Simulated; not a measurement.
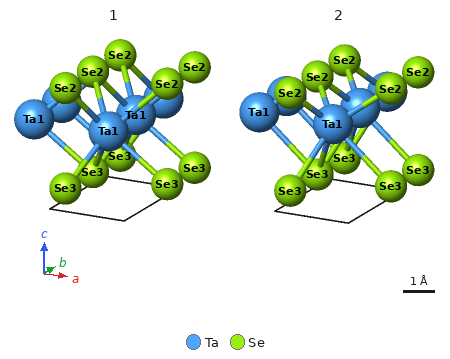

Two geometries of a free-standing layer of TaSe2 (a generated structure, set up in P3m1) (coarse preliminary run), drawn at one scale. One is the start of a relaxation, the other its converged end. Style: ball-and-stick. Shown: the 1 × 2 repeat of the cell, outlined in the plane, without the vacuum, slightly off an axis.

Level of theory: DFT PBE, scalar-relativistic, plane waves, PAW. (plane-wave cutoff 420 eV; k-point mesh 6 × 6 × 1; occupations gaussian; smearing width 0.1 eV; no spin polarisation; cell and atoms relaxed; force threshold 0.04 eV/Å; at most 70 steps)

Question: Which of the two is the end point?

Answer: Structure 1 is the relaxed one. The atom that moves furthest relative to the cell and the layer's centre is Ta1 (0.24 Å along the normal (−c)). By element the largest moves are Ta 0.24 Å, Se 0.16 Å. In the plane the drawn cell goes a 3.436 → 3.471 Å (+1.0 %), b 6.872 → 6.942 Å (+1.0 %). Some distances before and after: Ta1–Se2 2.359 → 2.613 Å, Ta1–Se3 2.811 → 2.614 Å. Bond angles that change, for instance: Se2–Ta1–Se2 93.5° → 83.3°, Ta1–Se2–Ta1 93.5° → 83.3°, Se3–Ta1–Se3 75.3° → 83.2°. The energy falls by 475 meV per atom in 4 accepted moves (5 points after the start). Largest force component: 7.6 eV/Å at the start, 0.023 eV/Å at the end. At 1 point the geometry stayed and the basis and grid were re-selected for the new cell (energy shift of 0.1 meV per atom at most each time). The program noted that it reset the height of the cell. Cost: 37 s on 1 thread of Arm Neoverse V1, on a shared host, peak memory 0.45 GiB.

Limits of the set-up: the cell has an odd number of electrons but was run without spin polarisation; an odd number of electrons was run without spin polarisation, which fails if the electron would localise.
